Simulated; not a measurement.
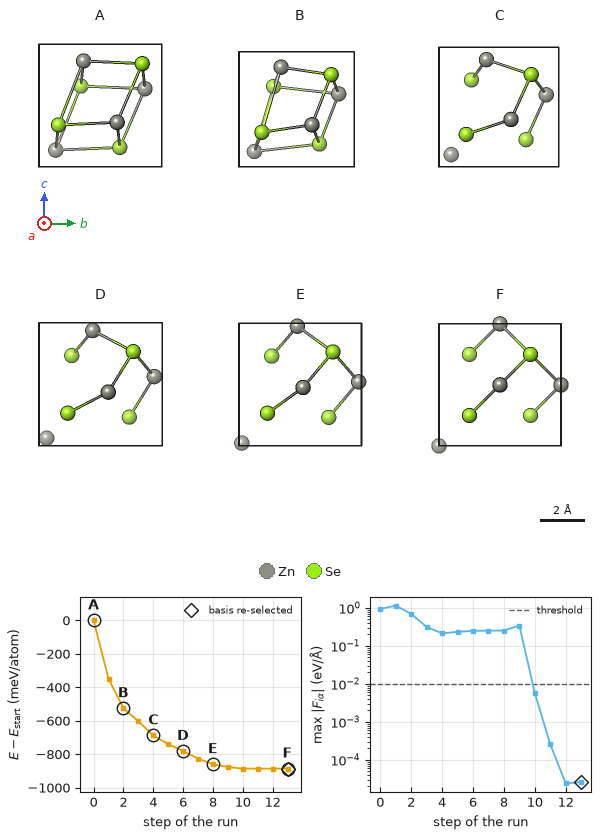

Frames of a relaxation of crystalline ZnSe (built on the FeSi-198 type type), marked on the history of the run. Style: ball-and-stick. Shown: the cell of the calculation, along the a axis.

All numbers below come from DFT, PBEsol, plane waves, PAW.

Input file:
```yaml
crystal:
  lattice:
    - [5.66488508, 0.0, 0.0]
    - [0.0, 5.66488508, 0.0]
    - [0.0, 0.0, 5.66488508]
  atoms:
    - { symbol: Zn, position: [0.86308769, 0.63691231, 0.36308769] }
    - { symbol: Zn, position: [0.63691231, 0.36308769, 0.86308769] }
    - { symbol: Zn, position: [0.36308769, 0.86308769, 0.63691231] }
    - { symbol: Zn, position: [0.13691231, 0.13691231, 0.13691231] }
    - { symbol: Se, position: [0.15869827, 0.34130173, 0.65869827] }
    - { symbol: Se, position: [0.34130173, 0.65869827, 0.15869827] }
    - { symbol: Se, position: [0.65869827, 0.15869827, 0.34130173] }
    - { symbol: Se, position: [0.84130173, 0.84130173, 0.84130173] }
kpoints:
  mp_grid: { grid: [4, 4, 4] }
hamiltonian:
  xc: pbesol
scf:
  occupations: { method: fermi_dirac, width: 0.03 }
relax:
  f_tol: 0.01
  cell: {}
  max_steps: 120
```

Launched with:
```bash
dft run input.yaml --threads 2 --pin off --max-ram 18432MiB --backend cpu --events-out ev --progress --plain --runs-dir out
```

Describe the path.

Over 12 accepted moves (13 points after the start) the energy falls by 885 meV per atom. The largest force component goes from 0.94 to under 0.0001 eV/Å. Pressure: −10.53 GPa at the start and 0.01 GPa at the end. The SCF was repeated once at an unchanged geometry on a basis and grid sized afresh for the cell, which shifted the energy by 0.1 meV per atom at most. The largest moves relative to the cell, 1.34 Å, are those of Zn1, Zn2, Zn3 and Zn4. Zn4 goes along [−1 −1 −1]. By element the largest moves are Zn 1.34 Å, Se 0.89 Å. Cell: a = b = c 5.665 → 5.633 Å (−0.6 %). Volume −1.7 %. Some distances before and after: Zn1–Se6 3.177 → 4.671 Å, Zn1–Se6 (another image) 2.949 → 2.439 Å, Zn1–Se5 2.900 → 2.439 Å. Bond angles that change, for instance: Zn2–Se5–Zn3 72.2° → 109.5°, Se5–Zn1–Se6 73.8° → 109.5°, Zn1–Se5–Zn2 137.1° → 109.5°. The space group (tolerance 0.01 Å) goes from P2_13 (No. 198) to F-43m (No. 216). The run took 66 s on 2 threads of AMD EPYC 7R13 Processor (Zen 3), with other jobs on the host, peak memory 0.67 GiB. Energy changes below include the shifts from bases selected anew. From step 0 to 2: Se atoms move most (0.37 Å), volume −17.5 %, energy −525 meV per atom. From step 2 to 4: Zn atoms move most (0.30 Å), volume +12.0 %, energy −162 meV per atom. From step 4 to 6: Zn atoms move most (0.39 Å), volume +9.1 %, energy −93.0 meV per atom. From step 6 to 8: Zn atoms move most (0.39 Å), volume −1.5 %, energy −79.0 meV per atom. From step 8 to 13: Zn atoms move most (0.23 Å), volume −1.1 %, energy −26.1 meV per atom.

| step | E − E(0), meV/atom | largest force component, eV/Å | pressure, GPa | volume, Å³/atom | note |
| --- | --- | --- | --- | --- | --- |
| 0 | 0.00 | 0.9369 | -10.53 | 22.724 |  |
| 1 | -348.30 | 1.1484 | -5.50 | 19.756 |  |
| 2 | -524.86 | 0.7011 | 0.79 | 18.757 |  |
| 3 | -602.73 | 0.3147 | 3.19 | 19.319 |  |
| 4 | -687.21 | 0.2147 | 3.08 | 21.008 |  |
| 5 | -739.77 | 0.2340 | 0.72 | 22.380 |  |
| 6 | -780.25 | 0.2497 | -0.89 | 22.928 |  |
| 7 | -825.43 | 0.2521 | -1.36 | 22.726 |  |
| 8 | -859.25 | 0.2534 | -1.36 | 22.593 |  |
| 9 | -875.88 | 0.3438 | 0.40 | 22.223 |  |
| 10 | -885.43 | 0.0057 | -0.21 | 22.414 |  |
| 11 | -885.50 | 0.0003 | 0.05 | 22.325 |  |
| 12 | -885.50 | 0.0000 | 0.00 | 22.343 |  |
| 13 | -885.37 | 0.0000 | 0.01 | 22.343 | same geometry, new basis |
